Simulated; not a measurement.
# Thickness series of a Zr/GaN/Hf junction, part 4 of 6

How fast does the current through Zr/GaN/Hf fall with each added layer? The lower electrode is Zr hcp(0001), the upper one Hf hcp(0001); the barrier is GaN wurtzite(0001) (whole bilayers). In the first transport cell, after relaxation, the nearest pair of electrode and barrier is Zr–N at 2.12 Å, along the normal, at the lower face and Hf–Ga at 3.00 Å, at a slant, at the upper one. All share a net of side 3.22 Å, which strains the lower electrode by -0.3 %, the upper one by +0.6 % and the barrier by +0.0 %, against typed lattice constants near PBE's. The first steps treat the bulk electrodes alone.

PBE DFT, plane waves, PAW files (the session's first sound run).

So far, transmission at the Fermi level (a spin, zone mean): step 5 (transmission over a wide range of energy) 0.00283.

## (6) Conductance, atomic planes in the barrier 4, gap between the electrodes 7.81 Å

Level of this step: PBE DFT, plane waves, PAW files; ballistic transmission by layer matching between semi-infinite leads.

System of this step: Zr/GaN/Hf. The cell holds 26 atoms: 11 Zr, 2 N, 2 Ga and 11 Hf. Its edges and angles: a = 3.220 Å, b = 3.220 Å, c = 73.121 Å, α = 90.0°, β = 90.0°, γ = 120.0°. Regions: left electrode, 11 atoms (11 Zr); barrier, 4 atoms (2 N and 2 Ga); right electrode, 11 atoms (11 Hf). Vacuum lies along c.

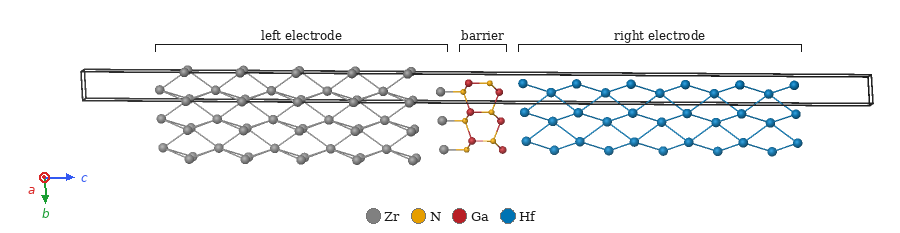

The cell of this step (zirconium grey, nitrogen orange, gallium red, hafnium blue). Bonds to atoms that aren't drawn are left out. 1×3×1 cells are drawn. Some periodic images of atoms are drawn too.

The conductance needs T(E) within ten thermal energies of the Fermi level, on steps under 1.5 kT, and a finer mesh (30×30), since the current can rest on few wavevectors.

input.yaml reads:

```yaml
crystal:
  lattice:
    - [3.22, 0.0, 0.0]
    - [-1.61, 2.7886018002, 0.0]
    - [0.0, 0.0, 73.1214566083]
  atoms:
    - { symbol: Zr, position: [0.33333333, 0.66666667, 0.0957311345] }
    - { symbol: Zr, position: [0.0, 0.0, 0.1312293457] }
    - { symbol: Zr, position: [0.33333333, 0.66666667, 0.1667275568] }
    - { symbol: Zr, position: [0.0, 0.0, 0.2022257679] }
    - { symbol: Zr, position: [0.33333333, 0.66666667, 0.237723979] }
    - { symbol: Zr, position: [0.0, 0.0, 0.2732221901] }
    - { symbol: Zr, position: [0.33333333, 0.66666667, 0.3087204013] }
    - { symbol: Zr, position: [0.0, 0.0, 0.3442186124] }
    - { symbol: Zr, position: [0.33333333, 0.66666667, 0.3797168235] }
    - { symbol: Zr, position: [0.0, 0.0, 0.4152150346] }
    - { symbol: Zr, position: [0.33333333, 0.66666667, 0.4526334776] }
    - { symbol: "N", position: [0.33333333, 0.66666667, 0.48158355] }
    - { symbol: Ga, position: [0.66666667, 0.33333333, 0.4905304031] }
    - { symbol: "N", position: [0.66666667, 0.33333333, 0.517349026] }
    - { symbol: Ga, position: [0.33333333, 0.66666667, 0.5272385121] }
    - { symbol: Hf, position: [0.66666667, 0.33333333, 0.5594718914] }
    - { symbol: Hf, position: [0.33333333, 0.66666667, 0.5930719053] }
    - { symbol: Hf, position: [0.66666667, 0.33333333, 0.6276493454] }
    - { symbol: Hf, position: [0.33333333, 0.66666667, 0.6622267854] }
    - { symbol: Hf, position: [0.66666667, 0.33333333, 0.6968042254] }
    - { symbol: Hf, position: [0.33333333, 0.66666667, 0.7313816654] }
    - { symbol: Hf, position: [0.66666667, 0.33333333, 0.7659591054] }
    - { symbol: Hf, position: [0.33333333, 0.66666667, 0.8005365454] }
    - { symbol: Hf, position: [0.66666667, 0.33333333, 0.8351139854] }
    - { symbol: Hf, position: [0.33333333, 0.66666667, 0.8696914255] }
    - { symbol: Hf, position: [0.66666667, 0.33333333, 0.9042688655] }
kpoints:
  mp_grid: { grid: [12, 12, 1] }
scf:
  occupations: { method: fermi_dirac, width: 0.1 }
  max_iter: 150
hamiltonian:
  xc: pbe
output:
  transmission:
    kmesh: [30, 30]
    e_range: [-0.26, 0.27]
    de: 0.0375
    leads: [[4, 6], [20, 22]]
```

Command:

```console
$ dft run input.yaml --threads 4 --pin off --max-ram 12288MiB --backend cpu --events-out ev --progress --plain --runs-dir out
```

Numbers of over 12 decimals in the logs are rounded to 6 here.

What it wrote:

```text
[...]
Crystal: 26 atoms, lattice volume = 656.579 Å³
Basis set: ecut = 420 eV, 13073 PW (Γ)
Bands: 273, of which v1, the nominal top of the filled ones, is band 227 counted from 1 (226 counted from 0)
Symmetry: 6 space group operations
[...]
k-points: 19 of 144 (time reversal used)
[...]
SCF iter   1: F=—  HF=-227292.148664 eV  |F-HF|=—  |Δ(HF+E_count)|=         —  Δρ=1.37e-2  dr2=7.80e2  ethr=1.77e-3  ⟨swp⟩=5.2  Hψ=17125  notcnv=0  defer=12
[...]
SCF iter  11: F=-227291.138649 eV  HF=-227291.138649 eV  |F-HF|=2.42e-9  |Δ(HF+E_count)|=   5.59e-9  Δρ=7.98e-7  dr2=9.10e-9  ethr=2.20e-11  ⟨swp⟩=12.5  Hψ=15378  notcnv=0
SCF 1 converged in 11 iterations: F = -227291.138649 eV  dr2 = 9.10e-9
[...]
transmission: 574 of 5642 steps passed
transmission: 1132 of 5642 steps passed
[...]
transmission: 5642 of 5642 steps passed
SCF converged after 11 iterations
Free energy (F): -227291.138649 eV
[...]
Internal energy: -227290.332304 eV  (E = F + TS)
E sigma→0 (E₀):  -227290.735476 eV
Entropy (-TS):   -0.806345 eV (-31.013 meV/atom)
Fermi energy:    13.034391 eV
[...]
--- Band table (eV; the first three rows and the last of 19) ---
  k-point 0: bands = [... 223 lower, 13.8062, 13.8062, 13.8249, 13.8655, 13.8655, 13.8794, 13.8863, 13.8863, ... 42 higher]
  k-point 1: bands = [... 223 lower, 13.6198, 13.6438, 13.6844, 13.7184, 13.7240, 13.7529, 13.7708, 13.8032, ... 42 higher]
  k-point 2: bands = [... 223 lower, 13.1144, 13.1251, 13.1940, 13.2446, 13.3032, 13.3435, 13.3765, 13.5562, ... 42 higher]
  k-point 18: bands = [... 223 lower, 12.0065, 12.3033, 12.7573, 12.8583, 12.8821, 12.9147, 12.9390, 12.9954, ... 42 higher]
--- Transmission ---
  basis      : 85 plane waves across, 62 finite elements along
  points     : 91, standing for a mesh of 30 x 30
  filling    : by the input's occupations and mesh, since the crystals that have channels conduct as metals do. If one of these is a semiconductor, that mesh has misplaced its level
[...]
filled         : 36.5 meV under the level at which it is neutral
    channels       : 6.733333e-1 a spin
    conductance    : 5.9532e14 S/m² at 300 K; may be off by some 0.1 % by where its bands' edges are placed, 7.6 % from the k-mesh, 10.4 % from the distance to neutral
    slowest decay  : 0.0141 /Å at (0.2333, 0.2000)
[...]
filled         : 25.2 meV under the level at which it is neutral
    channels       : 6.866667e-1 a spin
[...]
slowest decay  : 0.0599 /Å at (0.4333, 0.1333)
  junction   : crystal 0 to crystal 1, 19.38 to 50.39 Å
    transmission   : 3.052012e-2 a spin
    conductance    : 2.7490e13 S/m² at 300 K (2.4594e13 on every other point, 2.7284e13 on every other energy)
    error estimate : 0.7 % from the energy spacing and 2.9 % from band edges of the leads and from resonances (wavevectors taken as independent; lower de), 12.3 % from the k-mesh, 43.6 % from the steps of its leads' Hamiltonians or their offsets (lay more layers), 8.0 % from the distance to neutral
    resistance     : 3.4667e-2 Ω µm² beyond half of each lead's own
```

Wall time 9.2 min (4 threads of Arm Neoverse V1, shared host); peak memory 4.9 GiB; 29 min of CPU time.

Numbers from this step:

```
free energy                                         : -227291.1386 eV
Fermi energy                                        : 13.03 eV
transmission at the Fermi level (a spin, zone mean) : 0.03052
channels of the lower lead                          : 0.6733
channels of the upper lead                          : 0.6867
potential step in the lower lead                    : 67.6 meV
ballistic conductance of the lower lead             : 5.95e14 S/m²
potential step in the upper lead                    : 9.3 meV
ballistic conductance of the upper lead             : 5.77e14 S/m²
junction conductance                                : 2.75e13 S/m²
error estimates by source, in the log's order       : 0.7, 2.9, 12.3, 43.6, 8 %
resistance-area product beyond the leads            : 0.03467 Ω um²
```

One spin. Table of transmission, zone mean by energy, zero at the Fermi level:

```csv
energy (eV),"transmission, zone mean"
-0.260,0.0583
-0.223,0.0551
-0.185,0.0514
-0.147,0.0499
-0.110,0.0461
-0.072,0.0400
-0.035,0.0346
0.003,0.0305
0.040,0.0282
0.077,0.0267
0.115,0.0283
0.152,0.0273
0.190,0.0297
0.228,0.0320
0.265,0.0396
```

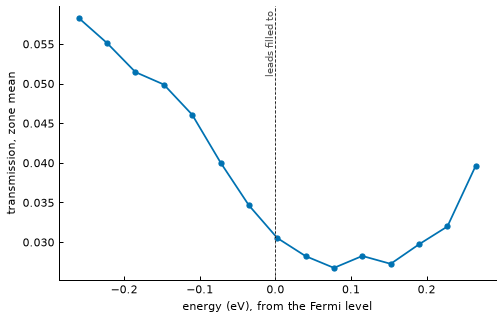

Transmission, zone mean against energy.

One spin. Table of open channels, zone mean by energy, zero at the Fermi level:

```csv
energy (eV),lower lead,upper lead
-0.260,0.49,0.513
-0.223,0.457,0.573
-0.185,0.497,0.604
-0.147,0.477,0.631
-0.110,0.527,0.631
-0.072,0.6,0.624
-0.035,0.607,0.651
0.003,0.673,0.687
0.040,0.753,0.653
0.077,0.833,0.707
0.115,0.933,0.76
0.152,1.07,0.773
0.190,1.23,0.847
0.228,1.31,0.94
0.265,1.31,0.993
```

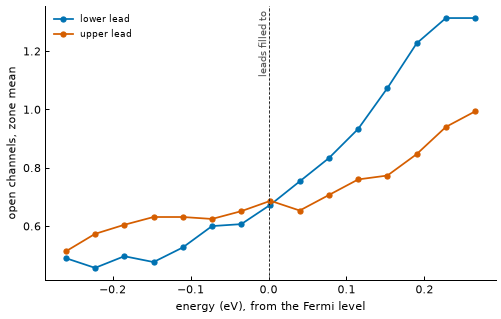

Open channels, zone mean, plotted against energy.

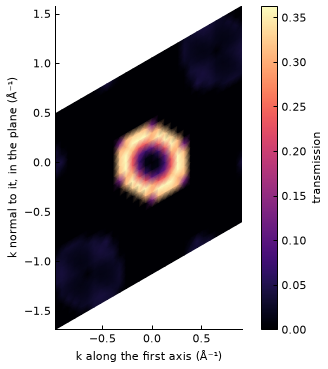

Transmission over k1 and k2. At 0.0025 eV from the Fermi level.

G = 2.7e13 S/m² (1/G = 0.0364 Ω µm²). The largest error estimate is 44 %, from the leads' potential steps. In the worse lead the potential repeats within 68 meV, which the program flags as too much for a lead, so G carries that doubt. By hand, Landauer's formula with T at one energy: G = (e²/h) ΣT / A = 3.874e-5 S × 0.0610 / 8.979 Å² = 2.6e13 S/m², with T summed over both spins. The printed value averages T over the Fermi window and is 1.0 times this.

## (7) Conductance, 30 atoms

System of this step: Zr/GaN/Hf. The cell holds 30 atoms: 11 Zr, 4 N, 4 Ga and 11 Hf. Cell: a = 3.220 Å, b = 3.220 Å, c = 78.370 Å, α = 90.0°, β = 90.0°, γ = 120.0°. Regions: left electrode, 11 atoms (11 Zr); barrier, 8 atoms (4 N and 4 Ga); right electrode, 11 atoms (11 Hf). Vacuum lies along c.

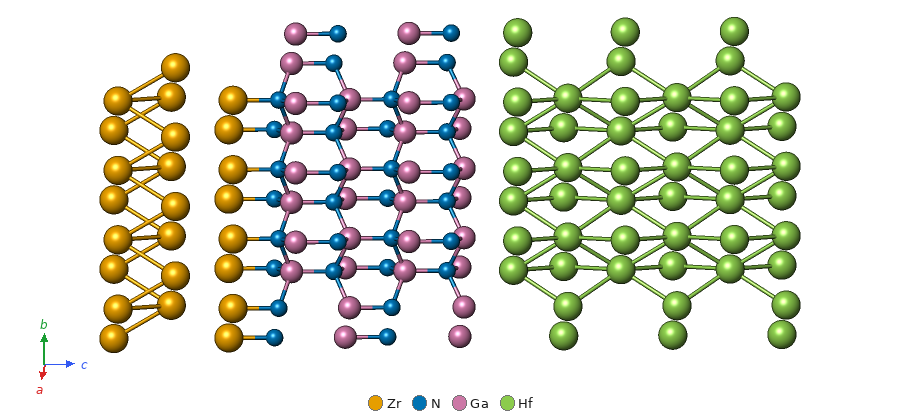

The cell of this step (zirconium orange, nitrogen blue, gallium pink, hafnium green). Drawn is a stretch of 31 Å of the 64 Å that the atoms span along c, seen along the normal of the bc plane, with neighbouring cells across it. Bonds to atoms that aren't drawn are left out.

Barrier layers are added or taken out in the middle, and the relaxed faces stay.

input.yaml reads:

```yaml
crystal:
  lattice:
    - [3.22, 0.0, 0.0]
    - [-1.61, 2.7886018002, 0.0]
    - [0.0, 0.0, 78.3700477507]
  atoms:
    - { symbol: Zr, position: [0.33333333, 0.66666667, 0.0893198384] }
    - { symbol: Zr, position: [0.0, 0.0, 0.1224406668] }
    - { symbol: Zr, position: [0.33333333, 0.66666667, 0.1555614952] }
    - { symbol: Zr, position: [0.0, 0.0, 0.1886823236] }
    - { symbol: Zr, position: [0.33333333, 0.66666667, 0.221803152] }
    - { symbol: Zr, position: [0.0, 0.0, 0.2549239804] }
    - { symbol: Zr, position: [0.33333333, 0.66666667, 0.2880448089] }
    - { symbol: Zr, position: [0.0, 0.0, 0.3211656373] }
    - { symbol: Zr, position: [0.33333333, 0.66666667, 0.3542864657] }
    - { symbol: Zr, position: [0.0, 0.0, 0.3874072941] }
    - { symbol: Zr, position: [0.33333333, 0.66666667, 0.4223197528] }
    - { symbol: "N", position: [0.33333333, 0.66666667, 0.4493309837] }
    - { symbol: Ga, position: [0.66666667, 0.33333333, 0.4576786491] }
    - { symbol: "N", position: [0.66666667, 0.33333333, 0.4827011779] }
    - { symbol: Ga, position: [0.33333333, 0.66666667, 0.4912027894] }
    - { symbol: "N", position: [0.33333333, 0.66666667, 0.5161887768] }
    - { symbol: Ga, position: [0.66666667, 0.33333333, 0.524706963] }
    - { symbol: "N", position: [0.66666667, 0.33333333, 0.5496730797] }
    - { symbol: Ga, position: [0.33333333, 0.66666667, 0.5589002481] }
    - { symbol: Hf, position: [0.66666667, 0.33333333, 0.5889748966] }
    - { symbol: Hf, position: [0.33333333, 0.66666667, 0.6203246537] }
    - { symbol: Hf, position: [0.66666667, 0.33333333, 0.6525863768] }
    - { symbol: Hf, position: [0.33333333, 0.66666667, 0.6848480999] }
    - { symbol: Hf, position: [0.66666667, 0.33333333, 0.717109823] }
    - { symbol: Hf, position: [0.33333333, 0.66666667, 0.7493715461] }
    - { symbol: Hf, position: [0.66666667, 0.33333333, 0.7816332692] }
    - { symbol: Hf, position: [0.33333333, 0.66666667, 0.8138949923] }
    - { symbol: Hf, position: [0.66666667, 0.33333333, 0.8461567154] }
    - { symbol: Hf, position: [0.33333333, 0.66666667, 0.8784184385] }
    - { symbol: Hf, position: [0.66666667, 0.33333333, 0.9106801616] }
kpoints:
  mp_grid: { grid: [12, 12, 1] }
scf:
  occupations: { method: fermi_dirac, width: 0.1 }
  max_iter: 150
hamiltonian:
  xc: pbe
output:
  transmission:
    kmesh: [30, 30]
    e_range: [-0.26, 0.27]
    de: 0.0375
    leads: [[4, 6], [24, 26]]
```

What it wrote:

```text
[...]
Crystal: 30 atoms, lattice volume = 703.708 Å³
Basis set: ecut = 420 eV, 13977 PW (Γ)
Bands: 294, of which v1, the nominal top of the filled ones, is band 245 counted from 1 (244 counted from 0)
Symmetry: 6 space group operations
[...]
k-points: 19 of 144 (time reversal used)
[...]
SCF iter   1: F=—  HF=-235628.477406 eV  |F-HF|=—  |Δ(HF+E_count)|=         —  Δρ=1.62e-2  dr2=1.57e3  ethr=1.77e-3  ⟨swp⟩=5.5  Hψ=18784  notcnv=0  defer=44
[...]
SCF iter  11: F=-235626.937471 eV  HF=-235626.937471 eV  |F-HF|=1.95e-8  |Δ(HF+E_count)|=   4.12e-8  Δρ=1.25e-6  dr2=4.25e-8  ethr=2.04e-11  ⟨swp⟩=14.6  Hψ=19683  notcnv=0
SCF 1 converged in 11 iterations: F = -235626.937471 eV  dr2 = 4.25e-8
[...]
transmission: 637 of 6279 steps passed
transmission: 1258 of 6279 steps passed
[...]
transmission: 6279 of 6279 steps passed
SCF converged after 11 iterations
Free energy (F): -235626.937471 eV
[...]
Internal energy: -235626.128656 eV  (E = F + TS)
E sigma→0 (E₀):  -235626.533063 eV
Entropy (-TS):   -0.808815 eV (-26.961 meV/atom)
Fermi energy:    12.875262 eV
[...]
--- Band table (eV; the first three rows and the last of 19) ---
  k-point 0: bands = [... 241 lower, 13.6470, 13.6470, 13.6641, 13.7051, 13.7051, 13.7173, 13.7273, 13.7273, ... 45 higher]
  k-point 1: bands = [... 241 lower, 13.4589, 13.4838, 13.5248, 13.5594, 13.5655, 13.5915, 13.6141, 13.6446, ... 45 higher]
  k-point 2: bands = [... 241 lower, 12.9560, 12.9689, 13.0317, 13.0860, 13.1414, 13.1867, 13.2140, 13.3954, ... 45 higher]
  k-point 18: bands = [... 241 lower, 11.8735, 12.1441, 12.5884, 12.6996, 12.7236, 12.7811, 12.8309, 12.8329, ... 45 higher]
--- Transmission ---
  basis      : 85 plane waves across, 69 finite elements along
  points     : 91, standing for a mesh of 30 x 30
[...]
filled         : 36.4 meV under the level at which it is neutral
    channels       : 6.733333e-1 a spin
[...]
slowest decay  : 0.0141 /Å at (0.2333, 0.2000)
[...]
filled         : 25.3 meV under the level at which it is neutral
    channels       : 6.866667e-1 a spin
[...]
slowest decay  : 0.0599 /Å at (0.4333, 0.1333)
  junction   : crystal 0 to crystal 1, 19.38 to 55.63 Å
    transmission   : 2.851143e-3 a spin
[...]
resistance     : 3.8342e-1 Ω µm² beyond half of each lead's own
```

Run time: 11 min. Hardware: 4 threads; peak memory 5.5 GiB.

This step gave:

```yaml
free_energy: -235626.9375 eV
fermi_energy: 12.88 eV
transmission_at_the_fermi_level_a_spin_zone_mean: 0.002851
potential_step_in_the_lower_lead: 67.7 meV
potential_step_in_the_upper_lead: 10.2 meV
junction_conductance: 2.60e12 S/m²
error_estimates_by_source_in_the_log_s_order: 0.2, 13.2, 13.1, 58.8, 18.7 %
resistance_area_product_beyond_the_leads: 0.3834 Ω um²
```

One spin. Table of transmission, zone mean by energy, zero at the Fermi level:

```csv
energy (eV),"transmission, zone mean"
-0.260,0.0103
-0.223,0.00955
-0.185,0.00803
-0.147,0.00681
-0.110,0.00555
-0.072,0.00438
-0.035,0.00352
0.003,0.00285
0.040,0.00232
0.077,0.00186
0.115,0.00143
0.152,0.00119
0.190,0.00101
0.228,9.2e-4
0.265,0.00114
```

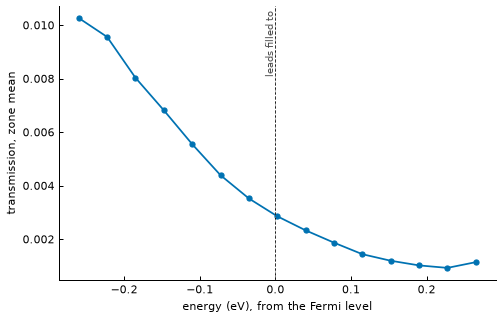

Transmission, zone mean, plotted against energy.

One spin. Table of open channels, zone mean by energy, zero at the Fermi level:

```csv
energy (eV),lower lead,upper lead
-0.260,0.49,0.513
-0.223,0.457,0.573
-0.185,0.497,0.604
-0.147,0.477,0.631
-0.110,0.527,0.618
-0.072,0.6,0.624
-0.035,0.607,0.651
0.003,0.673,0.687
0.040,0.753,0.653
0.077,0.833,0.707
0.115,0.933,0.76
0.152,1.07,0.773
0.190,1.23,0.847
0.228,1.31,0.94
0.265,1.31,0.993
```

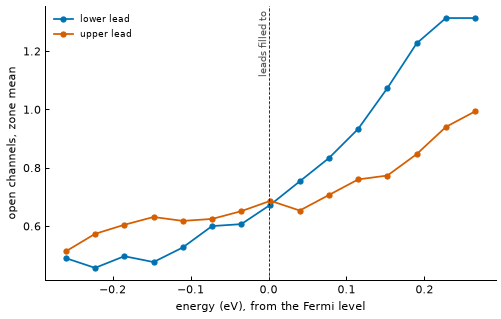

Open channels, zone mean, plotted against energy.

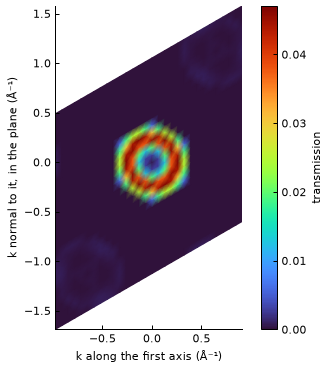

Transmission over k1 and k2. At 0.0025 eV from the Fermi level.

G = 2.6e12 S/m² (1/G = 0.385 Ω µm²), 0.094 times the step before of this kind. The largest error estimate is 59 %, from the leads' potential steps. In the worse lead the potential repeats within 68 meV, which the program flags as too much for a lead, so G carries that doubt.

(Continued in part 5 of 6.)

[Logs are printed without paths, hosts, clocks, repeated set-up lines and the standing remarks that a program may print on its own settings, such as how far it seeks lower states.]

[Hosts, paths, dates, database ids (printed as entryN), source tags and the programs' standing remarks are cut or masked in the printed files.]
